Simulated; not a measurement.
# Single-point calculation of La2O

The run: single-point calculation of La2O (3 atoms in the cell). Method and program: DFT, PBE, plane waves, PAW, spin-polarised.

The structure was made by a generator, so it may or may not be a known phase. Some settings of this run were made unusual or wrong on purpose.

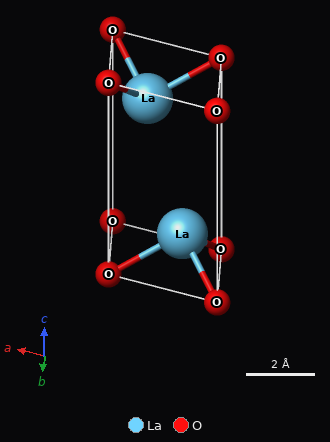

The structure as given in the input (ball-and-stick view of the cell of the calculation, seen at an oblique angle). Near neighbours in the crystal (not all of them lie inside the picture): La has 3 O at 2.58 Å; O has 6 La at 2.58 Å.

The input:
```yaml
crystal:
  lattice:
    - [3.8001038404, 0.0, 0.0]
    - [-1.9000519202, 3.2909864628, 0.0]
    - [0.0, 0.0, 6.2494962191]
  atoms:
    - { symbol: La, position: [0.3333333333, 0.6666666667, 0.2178639274] }
    - { symbol: La, position: [0.6666666667, 0.3333333333, 0.7821360726] }
    - { symbol: O, position: [0.0, 0.0, 0.0] }
basis:
  ecutwfc: 420
kpoints:
  mp_grid: { grid: [15, 15, 8] }
hamiltonian:
  xc: pbe
scf:
  occupations: { method: gaussian, width: 0.1 }
  max_iter: 50
output:
  forces: true
  eigenvalues: true
  stress: true
magnetization:
  spin_polarized: true
  initial_magnetization: 7
```

Run on 1 thread of Intel Xeon (Sapphire Rapids), 64 GiB of memory available, shared host.

Launched with:
```bash
dft run input.yaml --threads 1 --pin off --max-ram 2048MiB --backend cpu --events-out ev --progress --plain --runs-dir out
```

What the program printed:
```
Warning: where an SCF of this run starts from atoms to list the orders of its open shells, La (sites 0, 1, from 0) starts with 0.13 μB on its 4f shell and 0.87 μB on its 5d shell, in the place of the 2.33 μB that the deck gives it: its open shells can hold no more by Hund's first rule. To start from spheres of the given moment, type scf.initial_density.shell_occupations: []
Warning: where an SCF of this run starts from atoms to list the orders of its open shells, O (site 2, from 0) starts with 2.00 μB on its 2p shell, in the place of the 2.33 μB that the deck gives it: its open shells can hold no more by Hund's first rule. To start from spheres of the given moment, type scf.initial_density.shell_occupations: []
Engine: dft, x86_64-unknown-linux-gnu
Pseudopotentials: kind: paw
Pseudopotential: La, paw, valence charge 11, recommended cutoff 420 eV (normal), La.paw
Pseudopotential: O, paw, valence charge 6, recommended cutoff 420 eV (normal), O.paw
Functional definition: PBE
  parameter kappa = 0.804
  parameter beta = 0.06672455060314922
  exchange = pbe_x(kappa = kappa, mu = beta*pi^2/3)
  correlation = pbe_c(beta = beta)
Crystal: 3 atoms, lattice volume = 78.157 Å³
Basis set: ecut = 420 eV, 1521 PW (Γ), exchange–correlation on 54×54×90 points (8 copies of the dense FFT grid, shifted against one another)
Bands: 22, of which v1, the nominal top of the filled ones, is band 14 counted from 1 (13 counted from 0)
Symmetry: 12 space group operations
Space group: P-3m1 (ITA 164), of the structure as read, at distance tolerance 4.3e-5 Å
Magnetic group: BNS 164.85 (UNI 1315), of the structure as read, at distance tolerance 4.3e-5 Å
k-points: 192 of 1800
Non-local potential: La, projectors of the file, l = 0: 3, l = 1: 2, l = 2: 2, l = 3: 3
Non-local potential: O, projectors of the file, l = 0: 2, l = 1: 2, l = 2: 1
PAW form: soft (Blöchl's): semilocal exchange-correlation on the pseudo side does not see the compensation charge
PAW one-centre angular grid: La, 590 points (default); XC on 64 Gauss nodes
PAW one-centre angular grid: O, 110 points (default); XC on 64 Gauss nodes
Initial density: superposition of atomic densities (chi_scale 0.1, normalization cell, long waves kept (reshape's long-wave potential 0.19 eV rms))
Starting moments: Σ|m| = 7 μB on 3 of 3 sites
Initial wavefunctions: pseudopotential atomic-orbital guess
Functional: x = pbe(κ = 0.804, μ = 0.2195149727645171), c = pbe(β = 0.06672455060314922)
SCF iter   1: F=—  HF=-13062.389891 eV  |F-HF|=—  |Δ(HF+E_count)|=         —  Δρ=1.36e-1 (↑1.36e-1 ↓6.62e-2)  dr2=4.51e1  dr2_m=1.56e0  M=7.000 μB ∫|m|=7.000 μB  β_m=0.30  ethr=3.10e-3  ⟨swp⟩=4.3  Hψ=72554  notcnv=0
Mixer restart at iter 1: flushing history
automatic band count: the SCF goes on with 26 bands, as 22 were too few: the levels above may hold too much charge
preconditioner: auto → Kerker (q_TF=auto, 2.299 Å⁻¹)  [metal: Δε(μ)=0.001 eV  Ē_g=10.383 eV  σ=0.100 eV  W_gap=0.00  n_scr=22 (ndim 8)  ℏωp=20.6 eV  f_vac=0.000  D(μ)=11.78/eV (n_scr^D=196)]
spin=Collinear: Kerker preconditioning applied to the charge; magnetization (m = ρ↑ − ρ↓) channel mixes plain (no charge-response kernel on spin).
SCF iter   2: F=—  HF=-13068.071960 eV  |F-HF|=—  |Δ(HF+E_count)|=         —  Δρ=6.83e-2 (↑6.83e-2 ↓5.21e-2)  dr2=2.81e0  dr2_m=2.41e0  M=1.602 μB ∫|m|=1.622 μB  β_m=0.30  ethr=3.10e-3  ⟨swp⟩=4.2  Hψ=29203  notcnv=0  defer=1365
Mixer restart at iter 2: flushing history
SCF iter   3: F=—  HF=-13068.271018 eV  |F-HF|=—  |Δ(HF+E_count)|=   1.99e-1  Δρ=4.46e-2 (↑4.46e-2 ↓4.39e-2)  dr2=1.31e0  dr2_m=1.27e0  M=1.544 μB ∫|m|=1.559 μB  β_m=0.65  ethr=3.10e-3  ⟨swp⟩=2.6  Hψ=16031  notcnv=0  defer=1852
SCF iter   4: F=—  HF=-13070.256227 eV  |F-HF|=—  |Δ(HF+E_count)|=    1.99e0  Δρ=1.35e-2 (↑1.35e-2 ↓5.28e-3)  dr2=1.37e-1  dr2_m=2.06e-2  M=1.254 μB ∫|m|=1.255 μB  β_m=0.59  ethr=3.10e-3  ⟨swp⟩=4.5  Hψ=24280  notcnv=0  defer=1730
SCF iter   5: F=—  HF=-13070.243663 eV  |F-HF|=—  |Δ(HF+E_count)|=   1.26e-2  Δρ=3.79e-3 (↑3.79e-3 ↓2.66e-3)  dr2=8.79e-3  dr2_m=4.56e-3  M=1.180 μB ∫|m|=1.180 μB  β_m=0.79  ethr=4.90e-4  ⟨swp⟩=2.3  Hψ=18214  notcnv=0  defer=1696
SCF iter   6: F=—  HF=-13070.251367 eV  |F-HF|=—  |Δ(HF+E_count)|=   7.70e-3  Δρ=7.60e-4 (↑7.60e-4 ↓7.22e-4)  dr2=7.35e-4  dr2_m=2.66e-4  M=1.017 μB ∫|m|=1.017 μB  β_m=0.90  ethr=3.14e-5  ⟨swp⟩=2.1  Hψ=19068  notcnv=0  defer=1646
SCF iter   7: F=—  HF=-13070.253518 eV  |F-HF|=—  |Δ(HF+E_count)|=   2.15e-3  Δρ=5.20e-4 (↑4.94e-4 ↓5.20e-4)  dr2=1.27e-4  dr2_m=1.58e-4  M=0.956 μB ∫|m|=0.956 μB  β_m=0.95  ethr=2.63e-6  ⟨swp⟩=2.3  Hψ=16601  notcnv=0  defer=1646
SCF iter   8: F=—  HF=-13070.255393 eV  |F-HF|=—  |Δ(HF+E_count)|=   1.88e-3  Δρ=2.86e-4 (↑2.82e-4 ↓2.86e-4)  dr2=1.90e-5  dr2_m=5.52e-5  M=0.873 μB ∫|m|=0.873 μB  β_m=0.97  ethr=4.54e-7  ⟨swp⟩=2.9  Hψ=15919  notcnv=0  defer=1646
SCF iter   9: F=—  HF=-13070.256218 eV  |F-HF|=—  |Δ(HF+E_count)|=   8.24e-4  Δρ=1.33e-4 (↑1.15e-4 ↓1.33e-4)  dr2=1.28e-5  dr2_m=9.82e-6  M=0.799 μB ∫|m|=0.799 μB  β_m=0.99  ethr=6.77e-8  ⟨swp⟩=3.1  Hψ=16598  notcnv=0  defer=1646
SCF iter  10: F=—  HF=-13070.256395 eV  |F-HF|=—  |Δ(HF+E_count)|=   1.78e-4  Δρ=4.94e-5 (↑4.41e-5 ↓4.94e-5)  dr2=1.88e-6  dr2_m=1.26e-6  M=0.760 μB ∫|m|=0.760 μB  β_m=0.99  ethr=4.56e-8  ⟨swp⟩=3.0  Hψ=16348  notcnv=0  defer=1646
SCF iter  11: F=—  HF=-13070.256426 eV  |F-HF|=—  |Δ(HF+E_count)|=   3.07e-5  Δρ=1.39e-5 (↑1.01e-5 ↓1.39e-5)  dr2=1.97e-7  dr2_m=6.79e-8  M=0.740 μB ∫|m|=0.740 μB  β_m=1.00  ethr=6.71e-9  ⟨swp⟩=3.1  Hψ=16522  notcnv=0  defer=1646
SCF iter  12: F=—  HF=-13070.256428 eV  |F-HF|=—  |Δ(HF+E_count)|=   1.82e-6  Δρ=5.24e-6 (↑2.93e-6 ↓5.24e-6)  dr2=2.58e-8  dr2_m=1.04e-8  M=0.737 μB ∫|m|=0.737 μB  β_m=1.00  ethr=7.04e-10  ⟨swp⟩=3.0  Hψ=16253  notcnv=0  defer=1646
SCF iter  13: F=—  HF=-13070.256428 eV  |F-HF|=—  |Δ(HF+E_count)|=   3.08e-7  Δρ=1.63e-6 (↑9.98e-7 ↓1.63e-6)  dr2=2.01e-9  dr2_m=1.01e-9  M=0.735 μB ∫|m|=0.735 μB  β_m=1.00  ethr=9.20e-11  ⟨swp⟩=3.1  Hψ=16475  notcnv=0  defer=1646
SCF iter  14: F=—  HF=-13070.256428 eV  |F-HF|=—  |Δ(HF+E_count)|=   1.88e-8  Δρ=3.37e-7 (↑3.37e-7 ↓3.02e-7)  dr2=3.19e-10  dr2_m=4.35e-11  M=0.734 μB ∫|m|=0.734 μB  β_m=1.00  ethr=7.18e-12  ⟨swp⟩=3.1  Hψ=16424  notcnv=0  defer=1646
SCF iter  15: F=-13070.256428 eV  HF=-13070.256428 eV  |F-HF|=2.55e-11  |Δ(HF+E_count)|=  4.26e-10  Δρ=1.40e-7 (↑1.40e-7 ↓1.17e-7)  dr2=2.70e-11  dr2_m=7.05e-12  M=0.735 μB ∫|m|=0.735 μB  ethr=1.14e-12  ⟨swp⟩=8.5  Hψ=52862  notcnv=0
SCF 1 converged in 15 iterations: F = -13070.256428 eV  dr2 = 2.70e-11
  greatest PAW one-centre occupation: 0.972 electrons in one spin orbital (limit 2), on the La atom at site 1 (counted from 0), in its partial waves of l = 0
```

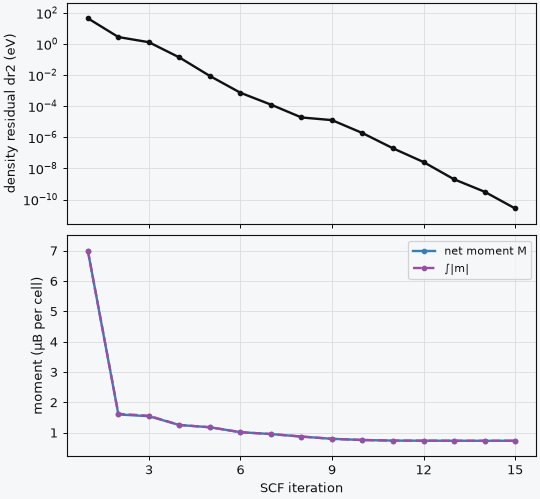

Convergence of the self-consistent field: density residual dr2 and magnetic moment against the SCF iteration. The residual falls at every step. The net moment goes from 7.0 to 0.7 μB per cell.

```
SCF converged after 15 iterations
Magnetization: 0.7345 μB (14.3673 up, 13.6327 down)
Absolute magnetization: 0.7345 μB (∫|ρ↑−ρ↓|, with the PAW one-centre terms)
Spin contamination: 0.0134 ħ² per cell (⟨S²⟩ above its minimum at these occupations)
Per-site moments (μB) at R_I (Å): [(0.07437372837820591, 1.0651279591267786), (0.07437372837820591, 1.065127959126779), (0.025727409720413246, 1.0651279591267786)]
Free energy (F): -13070.256428 eV
Harris-Foulkes:  -13070.256428 eV  (|F-HF|=2.55e-11)
Internal energy: -13070.239132 eV  (E = F + TS)
E sigma→0 (E₀):  -13070.247780 eV
Entropy (-TS):   -0.017296 eV (-5.765 meV/atom)
Fermi energy:    11.490075 eV
--- Per-component energies (eV) ---
  E_band       = -77.402068
  E_kinetic    = 560.357486
  E_local      = -1260.430423  (includes V_loc(G=0)·N_el)
  E_nonlocal   = 239.470539
  E_hartree    = 467.927003
  E_xc         = -352.853470
  E_vxc        = -389.857105  (∫ρ·V_xc dr)
  E_paw        = -10990.983708  (= ΣΔE_a)
  E_vpaw       = -162.798983  (= ΣTr[D̂ρ^β])
  E_aug_tail   = 0.002395  (compensation charges beyond the density's cutoff)
  E_ewald      = -1733.728954
  E_smearing   = -0.017296  (= −TS)
  E_closure    = 0.000000  (closes the sum)
  Σ components = -13070.256428   (vs F -13070.256428, Δ=0.00e0)
--- Forces (eV/Å), atoms counted from 1 ---
  atom   1  La     0.00000000     0.00000000     0.05603649
  atom   2  La     0.00000000    -0.00000000    -0.05603649
  atom   3  O      0.00000000     0.00000000     0.00000000
  max |Σ_I F_I| component: 6.94e-18 eV/Å
--- Stress (GPa, compression-positive) ---
       -0.043777       0.000000       0.000000
       -0.000000      -0.043777       0.000000
        0.000000       0.000000      -0.131921
  P = ⅓ Tr σ = -0.0732 GPa (-0.732 kbar)
--- Band table (eV; the first three rows and the last of 384) ---
  k-point 0 ↑: bands = ["-21.5577", "-21.2815", "-8.2376", "-4.7772", "-4.7718", "-4.7718", "-4.5906", "-4.5906", "-4.5264", "6.0558", "6.3121", "6.3121", "9.1103", "11.1141", "12.5786", "12.5786", "12.5970", "12.8431", "13.0278", "13.1920", "13.1920", "13.2665", "13.2665", "13.6847", "13.6847", "13.7512"]
  k-point 1 ↑: bands = ["-21.5541", "-21.2855", "-8.2297", "-4.7916", "-4.7685", "-4.7685", "-4.5940", "-4.5940", "-4.5256", "6.0498", "6.3090", "6.3090", "9.2248", "11.1251", "12.4384", "12.5553", "12.5553", "12.8122", "13.1342", "13.1938", "13.1938", "13.2718", "13.2718", "13.6692", "13.6692", "13.7523"]
  k-point 2 ↑: bands = ["-21.5449", "-21.2955", "-8.2104", "-4.8262", "-4.7598", "-4.7598", "-4.6029", "-4.6029", "-4.5240", "6.0368", "6.3014", "6.3014", "9.5457", "11.1364", "12.0855", "12.5020", "12.5020", "12.8276", "13.1987", "13.1987", "13.2447", "13.2816", "13.2816", "13.6426", "13.6426", "13.7497"]
  k-point 191 ↓: bands = ["-21.2065", "-21.2065", "-8.4213", "-5.6748", "-5.6748", "-5.1610", "-4.6393", "-4.6393", "-4.1409", "6.7640", "6.7640", "7.0216", "11.6782", "11.9329", "11.9329", "12.4372", "12.4372", "12.4590", "13.3018", "13.3018", "13.4410", "13.4911", "13.4911", "13.5137", "13.6732", "13.6732"]
```

Outcome:

```tsv
quantity	value
outcome	converged
space group (tolerance 0.01 Å)	P-3m1 (164)
electrons treated	28
free energy	−13070.2564 eV
Fermi energy	11.490 eV
gap on the k-point mesh	none (metallic)
net moment of the cell	0.73 μB
integrated absolute moment	0.73 μB
pressure	−0.07 GPa
largest force (length of the vector)	0.056 eV/Å
wall time	54 s
peak memory	0.83 GiB
```

A setting was made wrong on purpose: a spin that needn't suit the system (`magnetization`). The run converged; whether the setting changed the result can't be told without a sound run beside it.
